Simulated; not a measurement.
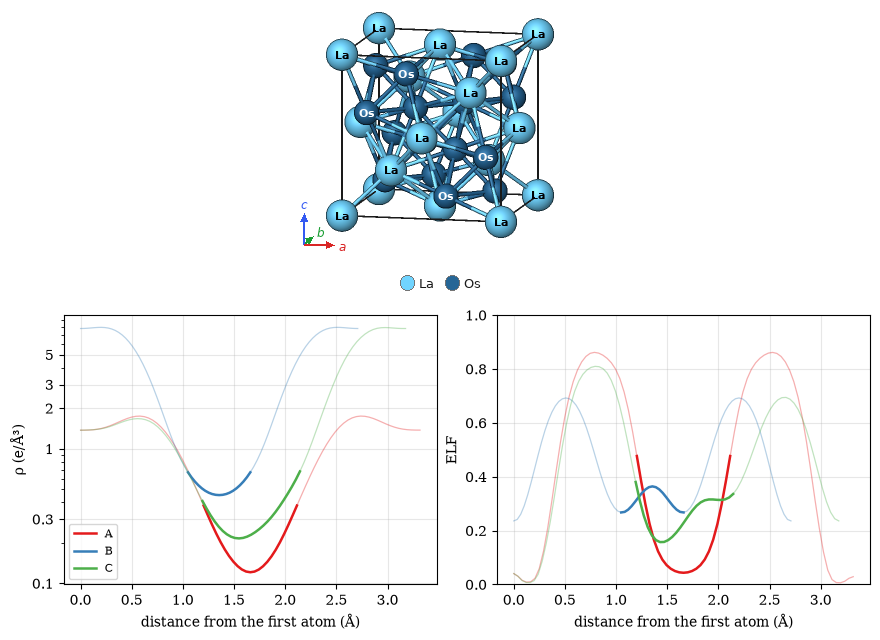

*LaOs2. Valence electron density and electron localisation function along straight lines between neighbouring atoms. Thin, pale parts lie inside the atomic spheres. The structure is drawn too.*

Space group Fd-3m; a generated structure, not necessarily the stable one; built by placing these elements on a known structure type; computed without spin polarisation.

Level of theory: DFT PBEsol, scalar-relativistic, plane waves, PAW.

Core electrons are frozen (PAW), and the valence fields are smoothed inside the atomic spheres.

> Which curve belongs to which contact (La–La, La–Os and Os–Os)? The first atom named is at distance zero.

Curve A: La–La (3.32 Å): the density is about 0.12 e/Å³ at the midpoint; the ELF is about 0.05 at the midpoint (no localised pair shows between them). Curve B: Os–Os (2.71 Å): ρ is about 0.45 e/Å³ halfway; the ELF is about 0.35 at the midpoint. Curve C: La–Os (3.18 Å): ρ is about 0.22 e/Å³ halfway; the ELF is about 0.20 at the midpoint (no shared electron pair shows on this line).

Cost: the PBEsol single point behind this (24 atoms in its input) took 7.8 s (wall time) on 8 threads of Arm Neoverse V1, with a peak memory of 1.9 GiB. Command: `dft run input.yaml --threads 8 --pin off --max-ram 14336MiB --backend cpu --events-out ev --progress --plain --runs-dir out`. The host was shared, so the time is rough. The program was a development build.
